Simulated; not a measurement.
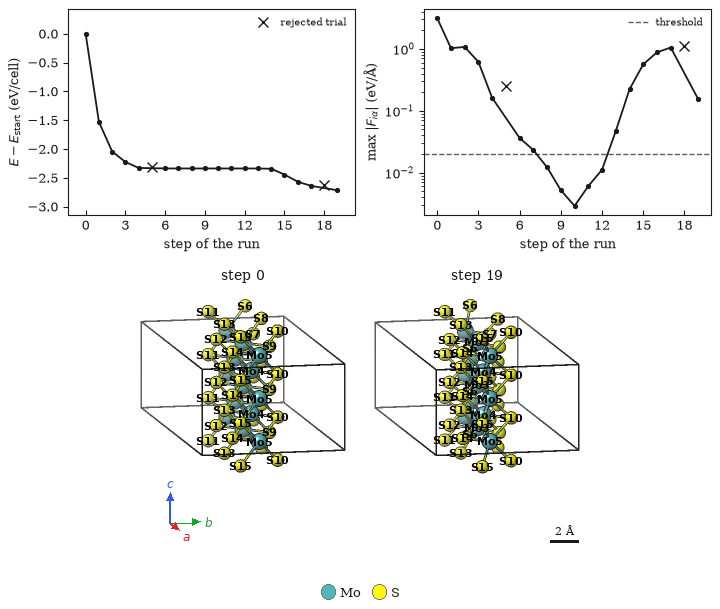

First and last geometry of a relaxation of a wire of composition MoS2, with the history of the run. A ball-and-stick model of the 2 repeat of the cell, with the vacuum cut short (origin shifted), seen slightly off an axis.

Case: zigzag ribbon, 5 formula units a period, edge spins opposed.

The calculation used DFT PBE, scalar-relativistic, plane waves, PAW.

Input file:
```yaml
crystal:
  lattice:
    - [21.9, 0.0, 0.0]
    - [0.0, 12.5, 0.0]
    - [0.0, 0.0, 3.1930929251]
  atoms:
    - { symbol: Mo, position: [0.2474612247, 0.5, 0.5], spin: 1.0 }
    - { symbol: Mo, position: [0.3737306123, 0.5, 0.0] }
    - { symbol: Mo, position: [0.5, 0.5, 0.5] }
    - { symbol: Mo, position: [0.6262693877, 0.5, 0.0] }
    - { symbol: Mo, position: [0.7525387753, 0.5, 0.5], spin: -1.0 }
    - { symbol: S, position: [0.2053714288, 0.6266793047, 1.0], spin: 1.0 }
    - { symbol: S, position: [0.3316408165, 0.6266793047, 0.5] }
    - { symbol: S, position: [0.4579102041, 0.6266793047, 0.0] }
    - { symbol: S, position: [0.5841795918, 0.6266793047, 0.5] }
    - { symbol: S, position: [0.7104489794, 0.6266793047, 1.0] }
    - { symbol: S, position: [0.2895510206, 0.3733206953, 0.0] }
    - { symbol: S, position: [0.4158204082, 0.3733206953, 0.5] }
    - { symbol: S, position: [0.5420897959, 0.3733206953, 0.0] }
    - { symbol: S, position: [0.6683591835, 0.3733206953, 0.5] }
    - { symbol: S, position: [0.7946285712, 0.3733206953, 1.0], spin: -1.0 }
basis:
  ecutwfc: 420
kpoints:
  mp_grid: { grid: [1, 1, 28] }
hamiltonian:
  xc: pbe
scf:
  occupations: { method: gaussian, width: 0.05 }
  lower_state_search: "off"
output:
  forces: true
  stress: true
  eigenvalues: true
  populations: true
  write_density: true
  write_potential: true
  elf: true
  volumetric_format: npy
magnetization:
  spin_polarized: true
relax:
  adjacent_minimum: "off"
  f_tol: 0.02
  max_steps: 45
  cell: { fix: [a, b, alpha, beta, gamma], stress_tol: 0.03 }
```

Launched with:
```bash
dft run input.yaml --threads 4 --pin off --max-ram 11264MiB --backend cpu --events-out ev --progress --plain --runs-dir out
```

Question: Read the history and describe the run.

Answer: The run was cut off at its time limit before the relaxation converged, so the last structure is only a point on the way. The largest move relative to the centre of the atoms is that of S6, 0.76 Å. By element the largest moves are S 0.76 Å, Mo 0.36 Å. Along the periodic axis the drawn cell goes c 6.386 → 6.349 Å (−0.6 %). Near-neighbour distances that change, for instance: Mo2–Mo3 3.193 → 2.815 Å, Mo1–S7 2.430 → 2.266 Å, Mo2–S11 2.430 → 2.567 Å, Mo3–S9 2.430 → 2.552 Å. Bond angles that change, for instance: S6–Mo1–S11 180.0° → 146.9°, S10–Mo5–S15 180.0° → 148.1°, S6–Mo1–S7 82.1° → 108.7°. Over 17 accepted moves (19 points after the start) the energy falls by 2.715 eV per cell of the calculation. The largest force component goes from 3.1 to 0.15 eV/Å. The line search rejected the trial steps at points 5, 18 of the run, counted from 0. The program noted that the starting moments weren't kept. The run took 39 min on 4 threads of Intel(R) Xeon(R) Platinum 8259CL CPU @ 2.50GHz (Skylake/Cascade Lake), on a shared host, peak memory 3.2 GiB.

```
step  E − E(0), meV/atom  largest force component, eV/Å      note
   0                0.00                         3.1382          
   1             -101.93                         1.0273          
   2             -136.16                         1.0738          
   3             -148.24                         0.6156          
   4             -155.16                         0.1620          
   5             -154.62                         0.2479  rejected
   6             -155.73                         0.0364          
   7             -155.76                         0.0232          
   8             -155.77                         0.0122          
   9             -155.77                         0.0052          
  10             -155.77                         0.0029          
  11             -155.77                         0.0061          
  12             -155.77                         0.0112          
  13             -155.79                         0.0470          
  14             -156.13                         0.2225          
  15             -162.82                         0.5637          
  16             -171.10                         0.8798          
  17             -175.85                         1.0521          
  18             -174.60                         1.1333  rejected
  19             -181.01                         0.1541
```
